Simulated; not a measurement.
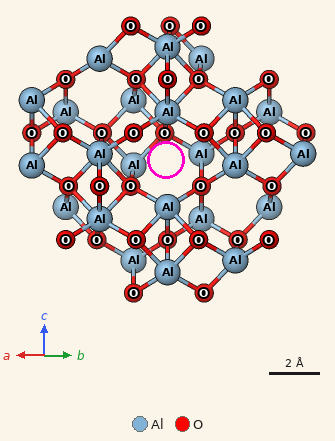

Perfect Al$_{2}$O$_{3}$. A ball-and-stick model of the atoms within 6.0 Å of one point, in a slice 4.2 Å thick across the line of sight, seen along [110].

The calculation used an electronic-structure code, DFT, PBEsol, PAW, plane waves. Set-up: plane-wave cutoff 420 eV; k-point mesh 1 × 1 × 1; mesh shifted by (0.25, 0.25, 0.25); no spin polarisation. Fermi-Dirac smearing of 0.01 eV. A uniform background neutralises the charged cell. The axes drawn are those of the host's conventional cell.

An extra oxygen atom is put between the host's atoms (an interstitial) at the ringed place, in charge state −2. The supercell has 120 sites, and the atoms are relaxed at the host's cell.

Predict the relaxed surroundings of the defect.

Answer. The O atom starts at a place that has, in the undisturbed host, about 6 O at 1.93 to 2.04 Å, 2 Al at 1.93 Å around it and ends with 4 Al at 1.87 to 1.97 Å, 2 O at 2.16 to 2.19 Å. Of the host's atoms, an oxygen atom moves furthest from its site, by 1.13 Å. The O atom itself moves about 0.97 Å from where it was put, the exact value depending on how a shift of the host is counted.

The relaxed defect, seen from the same direction:

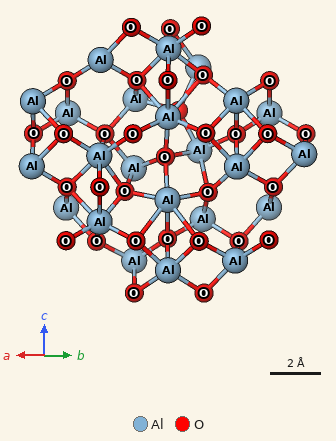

Limits of the set-up: the cell is charged, on a uniform background, and energies carry no finite-size correction.

Cost: the PBEsol relaxation behind this (121 atoms in its input) took 12 s of wall time on one NVIDIA GB200 GPU, with 8 threads of Arm Neoverse V2. Command: `dft run in.yaml --threads 8 --pin off --max-ram 118750MiB --runs-dir r --events-out ev --progress --plain --backend cuda --devices 0, --max-vram 170GiB`. The machine was shared with other jobs. The program was a development build.
